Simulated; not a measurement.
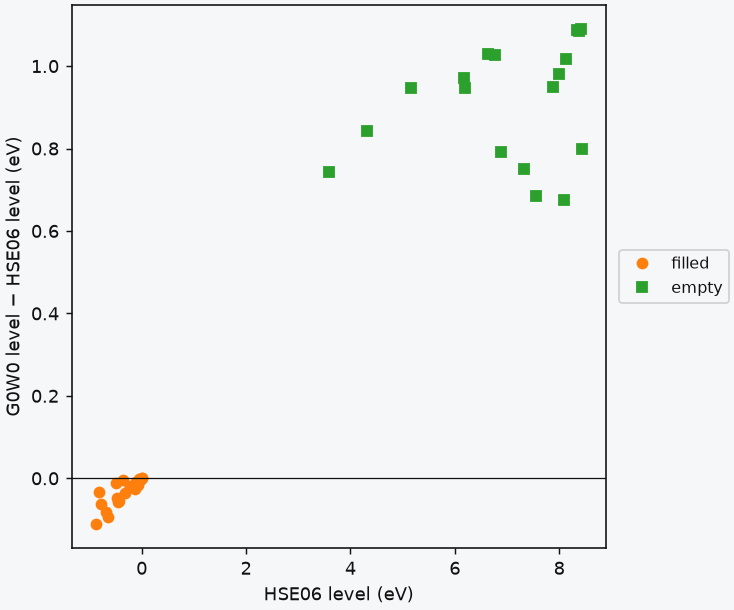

Change of each level from HSE06 to G0W0 against its HSE06 energy, both sets counted from their own valence top. Levels over 8 eV under the top or 5 eV above the conduction bottom aren't drawn.

System: NaInO2, space group R-3m, 4 atoms in the primitive cell, relaxed with r2SCAN; a = 3.241 Å, c = 16.316 Å (hexagonal axes). Starting point: HSE06, built-in PAW set, no spin polarisation, no spin-orbit coupling, 4×4×4 k mesh, 420 eV cutoff, fixed occupations. Many-body step: G0W0 with empty bands 186, screening cutoff 140 eV and frequency treatment contour deformation.

**By how much does the gap open?**

Over the k points that were corrected, the smallest gap goes from 3.60 eV in HSE06 (Z to Γ) to 4.34 eV in G0W0 (Z to Γ), a change of +0.74 eV (+21 %).

**What are the quasiparticle weights at the band edges?**

The quasiparticle weight (renormalisation factor) lies between 0.78 and 0.85 for the top filled and first empty levels.

**Is the correction a rigid shift of the empty levels?**

Counted from the valence top, the lowest empty level moves by +0.74 eV at Γ, +0.94 eV at Z and +0.91 eV at F; over the 13 points that were corrected the shifts run from +0.74 to +1.09 eV: a spread of 0.35 eV on a mean of 0.97 eV, so one scissor shift doesn't describe this level. Only two empty levels a point were corrected, so a higher one could drop under them. At F two empty levels change order: the one that is lowest in HSE06 moves by +0.95 eV.

| k point | HSE06 direct gap (eV) | G0W0 direct gap (eV) |
| --- | --- | --- |
| Γ | 3.68 | 4.44 |
| Z | 5.16 | 6.10 |
| F | 7.95 | 8.87 |

The k mesh is coarse (spacing up to 0.57 Å⁻¹), so the values aren't converged, least of all with exact exchange. The filled d shell of In makes GW gaps converge slowly, so they lie under their value at the basis limit. The PAW data sets were made with another functional. The cell was built by a generator and needn't be a form met in nature. Bands, cutoffs and mesh are finite, so these values aren't at the basis limit.

Timing: the run behind this (4 atoms in its input) took 2.6 min of wall time on 2 threads of Arm Neoverse V2, with a peak memory of 0.91 GiB. Command: `dft run input.yaml --threads 2 --pin off --max-ram 3686MiB --backend cpu --events-out ev --progress --plain --runs-dir out`. The host was shared with other jobs. The program was a development build.
